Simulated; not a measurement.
## Geometry relaxation, with input and output: Co (part 2 of 2)

Co (3 atoms in the cell); DFT, PBE, all-electron LAPW, scalar-relativistic, spin-polarised; 12×12×16 k-mesh, Fermi–Dirac smearing of 0.08 eV, collinear spins. It belongs to a series of runs on one base structure; here: omega relaxed under pressure, LAPW.

Geometry of the input (Å; fractional positions):
```
3.1567  0.0000  0.0000
-1.5784  2.7338  0.0000
0.0000  0.0000  1.9033
Co 0.0000  0.0000  0.0000
Co 0.3333  0.6667  0.5000
Co 0.6667  0.3333  0.5000
```

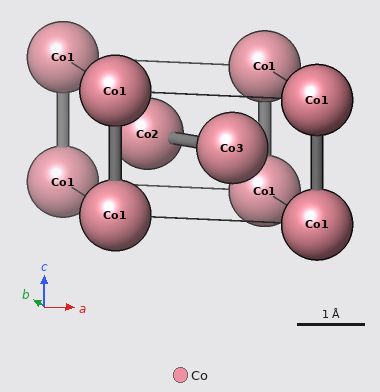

Fig. 1: The geometry at step 1 of the log (ball-and-stick view of the cell of the calculation, seen slightly off an axis; atoms are numbered from 1 in the order of the input).

What the program printed, continued:
```
SCF iter   1: F=—  HF=-113733.209910 eV  |F-HF|=—  |Δ(HF+E_count)|=         —  Δρ=9.25e-6 (↑9.25e-6 ↓8.99e-6)  dr2=1.88e-8  dr2_m=4.56e-12  M=-0.000 μB ∫|m|=0.000 μB  β_m=0.65  ethr=3.61e-11 (applied; sched 1.91e-11)  ⟨swp⟩=5.0  Hψ=97881  notcnv=0
preconditioner: auto → none  [metal: Δε(μ)=0.002 eV  Ē_g=20.587 eV  σ=0.080 eV  W_gap=0.01  n_scr=6 (ndim 8)  ℏωp=47.6 eV  f_vac=0.000  D(μ)=3.64/eV (n_scr^D=68)]
iter 2 solved again at ethr=1.81e-12 eV; its pass at ethr=1.91e-11 eV (dr2=1.36e-9 eV) is discarded
SCF iter   2: F=—  HF=-113733.209910 eV  |F-HF|=—  |Δ(HF+E_count)|=   5.37e-8  Δρ=2.20e-6 (↑2.05e-6 ↓2.20e-6)  dr2=1.36e-9  dr2_m=1.87e-12  M=-0.000 μB ∫|m|=0.000 μB  β_m=0.38  ethr=1.91e-11 (applied; sched 1.81e-12)  ⟨swp⟩=2.0  Hψ=85238  notcnv=0
SCF iter   3: F=-113733.209910 eV  HF=-113733.209910 eV  |F-HF|=3.17e-9  |Δ(HF+E_count)|=   1.17e-8  Δρ=1.67e-6 (↑1.67e-6 ↓1.64e-6)  dr2=1.77e-9  dr2_m=7.12e-13  M=-0.000 μB ∫|m|=0.000 μB  ethr=2.64e-11 (applied; sched 1.81e-12)  ⟨swp⟩=2.0  Hψ=46806  notcnv=0
the starting moments were not kept: the SCF closed with an absolute magnetisation of 7.0e-6 μB, where they sum to 5.1 μB in size (3 sites). That is at most 0.1 of that sum. Measured as dr2_m measures the in/out step, that magnetisation stands 1.1e-11 eV from none, at or under the dr2_threshold of 1.0e-7 eV: it is no larger than a step whose dr2_m would equal this threshold.
SCF 2 converged in 3 iterations: F = -113733.209910 eV  dr2 = 1.77e-9
relax step   2: F+E_penalty+E_count = -113733.20991031 eV  Δ(F+E_penalty+E_count) = +2.188e-2 eV  max|allowed force component| = 1.750e-16 eV/Å  Δτ_max = 0.0000 Å  P = +710.200 GPa  Ω = 16.420 Å³  (3 SCF iters, accepted)
iter 1 solved again at ethr=1.00e-12 eV; its pass at ethr=1.00e-1 eV (dr2=3.78e-10 eV) is discarded
SCF iter   1: F=—  HF=-113733.209910 eV  |F-HF|=—  |Δ(HF+E_count)|=         —  Δρ=1.32e-6 (↑1.32e-6 ↓1.21e-6)  dr2=3.80e-10  dr2_m=2.63e-12  M=-0.000 μB ∫|m|=0.000 μB  β_m=0.65  ethr=3.36e-11 (applied; sched 1.00e-12)  ⟨swp⟩=2.6  Hψ=71626  notcnv=0  reapply=2
SCF iter   2: F=—  HF=-113733.209910 eV  |F-HF|=—  |Δ(HF+E_count)|=  8.15e-10  Δρ=3.95e-7 (↑3.95e-7 ↓3.54e-7)  dr2=3.19e-11  dr2_m=2.30e-12  M=-0.000 μB ∫|m|=0.000 μB  β_m=0.59  ethr=2.64e-11 (applied; sched 1.00e-12)  ⟨swp⟩=2.0  Hψ=46806  notcnv=0
SCF iter   3: F=-113733.209910 eV  HF=-113733.209910 eV  |F-HF|=1.46e-10  |Δ(HF+E_count)|=  8.73e-11  Δρ=3.69e-7 (↑3.25e-7 ↓3.69e-7)  dr2=4.07e-11  dr2_m=1.47e-13  M=-0.000 μB ∫|m|=0.000 μB  ethr=2.64e-11 (applied; sched 1.00e-12)  ⟨swp⟩=2.0  Hψ=46806  notcnv=0
the starting moments were not kept: the SCF closed with an absolute magnetisation of 3.2e-6 μB, where they sum to 5.1 μB in size (3 sites). That is at most 0.1 of that sum. Measured as dr2_m measures the in/out step, that magnetisation stands 2.5e-12 eV from none, at or under the dr2_threshold of 1.0e-7 eV: it is no larger than a step whose dr2_m would equal this threshold.
SCF 3 converged in 3 iterations: F = -113733.209910 eV  dr2 = 4.07e-11
relax step   3: F+E_penalty+E_count = -113733.20991038 eV  Δ(F+E_penalty+E_count) = -6.707e-8 eV  max|allowed force component| = 1.781e-16 eV/Å  Δτ_max = 0.0000 Å  P = +710.200 GPa  Ω = 16.420 Å³  stress off target by 2.13e-1 GPa  SCF on the basis re-selected at this cell (its energy is not comparable with the rows above)  (3 SCF iters)
basis re-selected at this cell: Δ(F+E_penalty+E_count) = -6.707e-8 eV, ΔP = -0.000 GPa vs the last step (what re-selecting the basis moved, after the strain that the cell walked since its last selection, with what the two solves' SCF thresholds leave and, on support functions, any second-order correction that the steps lacked; it is no measure of the basis error at this ecutwfc). This SCF's stress stands 2.13e-1 GPa from its target on what of the cell is left free (relax.cell.stress_tol is 3.55e-1 GPa) and its largest allowed force component is 1.78e-16 eV/Å (relax.f_tol is 5.00e-3 eV/Å): within both
SCF converged after 3 iterations
Magnetization: -0.0000 μB (37.5000 up, 37.5000 down)
Absolute magnetization: 0.0000 μB (∫|ρ↑−ρ↓|)
Spin contamination: 0.0000 ħ² per cell (⟨S²⟩ above its minimum at these occupations)
Per-site moments (μB) at R_I (Å): [(-1.1497415624006635e-6, 0.8838465868424655), (-1.0050643393100245e-6, 0.8838465868424655), (-1.0050643393100245e-6, 0.8838465868424655)]
Free energy (F): -113733.209910 eV
Harris-Foulkes:  -113733.209910 eV  (|F-HF|=1.46e-10)
Internal energy: -113733.134387 eV  (E = F + TS)
E sigma→0 (E₀):  -113733.172149 eV
Entropy (-TS):   -0.075523 eV (-25.174 meV/atom)
Fermi energy:    42.001038 eV
--- Per-component energies (eV) ---
  E_band       = -17745.424692
  E_kinetic    = 115641.389035
  E_xc         = -4911.134861
  E_electrostatic = -224463.388561  (all electrons and nuclei)
  E_smearing   = -0.075523  (= −TS)
  E_closure    = 0.000000  (closes the sum)
  E_atoms      = -113727.867788  (free atoms, spherical and without spin; not in F)
  Σ components = -113733.209910   (vs F -113733.209910, Δ=0.00e0)
  Basis errors (estimates in eV, not in F): energy 1.9e-4 per atom: plane waves 1.7e-4 (9.2e-5 summed), levels above the bands 8.2e-138, relativity 6.6e-8, radial functions 1.9e-5, core shells 1.2e-11; eigenvalues (radial functions only) 6.8e-7; not estimated: angular momenta, meshes, grids; target (lapw.basis_error) 5.0e-4; muffin-tin radii Co 0.884 Å
--- Forces (eV/Å), atoms counted from 1 ---
  atom   1  Co     0.00000000     0.00000000     0.00000000
  atom   2  Co    -0.00000000    -0.00000000    -0.00000000
  atom   3  Co     0.00000000     0.00000000     0.00000000
  max |Σ_I F_I| component: 9.25e-18 eV/Å
--- Stress (GPa, compression-positive) ---
      710.212938      -0.000000       0.000000
       -0.000000     710.212938       0.000000
        0.000000       0.000000     710.172668
  P = ⅓ Tr σ = 710.1995 GPa (7101.995 kbar)
--- Band table (eV; the first three rows and the last of 342) ---
  k-point 0 ↑: bands = ["-850.0432", "-850.0007", "-850.0007", "-720.9503", "-720.8781", "-720.8781", "-720.8781", "-720.8781", "-720.8386", "-720.8386", "-720.7457", "-720.7457", "-55.7496", "-54.7082", "-54.5801", "-19.6254", "-19.6254", "-18.8080", "-18.8080", "-17.6307", "-17.0513", "-17.0513", "-17.0049", "-16.8583", "28.5352", "31.6457", "35.4606", "35.4606", "35.5218", "35.5218", "36.0171", "36.5431", "37.9038", "37.9038", "39.4855", "39.4855", "39.5406", "39.5406", "43.1939", "43.1939", "54.2712", "54.2712", "54.5313", "54.5313", "60.0621", "60.3852", "67.8883", "72.5502", "74.9917"]
  k-point 1 ↑: bands = ["-850.0432", "-850.0007", "-850.0007", "-720.9503", "-720.8781", "-720.8781", "-720.8781", "-720.8781", "-720.8386", "-720.8386", "-720.7457", "-720.7457", "-55.7280", "-54.6983", "-54.5656", "-19.6126", "-19.6126", "-18.7839", "-18.7839", "-17.7144", "-17.1000", "-17.0569", "-17.0569", "-16.9377", "28.7384", "31.8478", "35.3020", "35.3020", "35.3246", "35.3246", "36.2811", "36.7344", "37.8280", "37.8280", "39.5088", "39.5088", "39.6822", "39.6822", "43.0970", "43.0970", "54.4586", "54.4586", "54.7307", "54.7307", "60.0188", "60.3889", "66.9475", "72.7079", "74.8125"]
  k-point 2 ↑: bands = ["-850.0432", "-850.0007", "-850.0007", "-720.9503", "-720.8781", "-720.8781", "-720.8781", "-720.8781", "-720.8386", "-720.8386", "-720.7457", "-720.7457", "-55.6657", "-54.6704", "-54.5241", "-19.5758", "-19.5758", "-18.7135", "-18.7135", "-17.9501", "-17.3690", "-17.1620", "-17.0747", "-17.0747", "29.3202", "32.4201", "34.6986", "34.6986", "34.9468", "34.9468", "37.0481", "37.3083", "37.7473", "37.7473", "39.3963", "39.3963", "40.1000", "40.1000", "42.8624", "42.8624", "54.9876", "54.9876", "55.2906", "55.2906", "59.7785", "60.3917", "64.9538", "73.1804", "74.1969"]
  k-point 170 ↓: bands = ["-850.0432", "-850.0007", "-850.0007", "-720.9503", "-720.8781", "-720.8781", "-720.8781", "-720.8781", "-720.8386", "-720.8386", "-720.7457", "-720.7457", "-54.6626", "-54.6626", "-54.4845", "-20.2874", "-19.4461", "-19.4461", "-18.7321", "-18.3493", "-18.3493", "-17.7354", "-17.7354", "-17.1016", "30.5210", "33.6810", "33.6810", "34.0279", "34.1800", "34.1800", "36.9574", "36.9574", "38.0762", "38.0762", "39.3883", "42.6414", "43.0222", "43.8298", "43.8298", "46.3850", "50.1619", "50.1619", "57.0093", "57.0093", "57.8856", "64.7837", "68.3442", "68.3442", "69.6685"]
--- Relaxed structure (2 steps of the walk, 2 accepted, 1 SCFs on fresh bases) ---
  F+E_penalty+E_count = -113733.20991038 eV   max|allowed force component| = 1.781e-16 eV/Å   (the final SCF, on the basis selected at the relaxed cell)
  cell:  # Å, volume = 16.4203 Å³
    - [3.156466719043941, 0.0, 1.2438135866425842e-20]
    - [-1.5782333595219704, 2.733580364892171, -6.219067933212921e-21]
    - [7.499240446775212e-21, 0.0, 1.903035570578823]
  atoms:
    - { symbol: Co, position: [-2.1785471353892535e-35, -1.467673002161812e-36, 1.8111358157653425e-71] }
    - { symbol: Co, position: [0.33333333333333337, 0.6666666666666667, 0.5000000000000001] }
    - { symbol: Co, position: [0.6666666666666666, 0.33333333333333337, 0.5000000000000001] }
```

Trajectory as extended XYZ (Å, eV, eV/Å), 3 frames, from step=1 to step=3:
```
3
Lattice="3.1567 0.0000 0.0000 -1.5784 2.7338 0.0000 0.0000 0.0000 1.9033" Properties=species:S:1:pos:R:3:forces:R:3 step=1 energy=-113733.23179 pressure_GPa=709.41
Co    0.0000    0.0000    0.0000    0.0000   0.0000   0.0000
Co    0.0000    1.8225    0.9516    0.0000   0.0000   0.0000
Co    1.5784    0.9113    0.9516    0.0000   0.0000   0.0000
3
Lattice="3.1565 0.0000 0.0000 -1.5782 2.7336 0.0000 0.0000 0.0000 1.9030" Properties=species:S:1:pos:R:3:forces:R:3 step=2 energy=-113733.20991 pressure_GPa=710.20
Co    0.0000    0.0000    0.0000    0.0000   0.0000   0.0000
Co    0.0000    1.8224    0.9515    0.0000   0.0000   0.0000
Co    1.5782    0.9112    0.9515    0.0000   0.0000   0.0000
3
Lattice="3.1565 0.0000 0.0000 -1.5782 2.7336 0.0000 0.0000 0.0000 1.9030" Properties=species:S:1:pos:R:3:forces:R:3 step=3 energy=-113733.20991 pressure_GPa=710.20
Co    0.0000    0.0000    0.0000    0.0000   0.0000   0.0000
Co    0.0000    1.8224    0.9515    0.0000   0.0000   0.0000
Co    1.5782    0.9112    0.9515    0.0000   0.0000   0.0000
```

Results in brief:

```csv
quantity,value
outcome,converged
space group (tolerance 0.01 Å),P6/mmm (191)
electrons in bands,75
free energy,−113733.2099 eV
Fermi energy,42.001 eV
net moment of the cell,0.00 μB
integrated absolute moment,0.00 μB
pressure,710.20 GPa
final volume,16.42 Å³
largest force (length of the vector) at the end,under 0.001 eV/Å
final cell,"a = 3.156 Å, b = 3.156 Å, c = 1.903 Å, α = 90.00°, β = 90.00°, γ = 120.00°"
hardware,"2 threads of AMD EPYC (Zen 5), 64 GiB of memory available, shared host"
wall time,2.5 min (CPU time 4.9 min)
peak memory,1.8 GiB
```

Notes:

The program warns: starting moments were lost or changed. The cell was relaxed to the target pressure of the input; what is minimised is then the enthalpy E + pV.
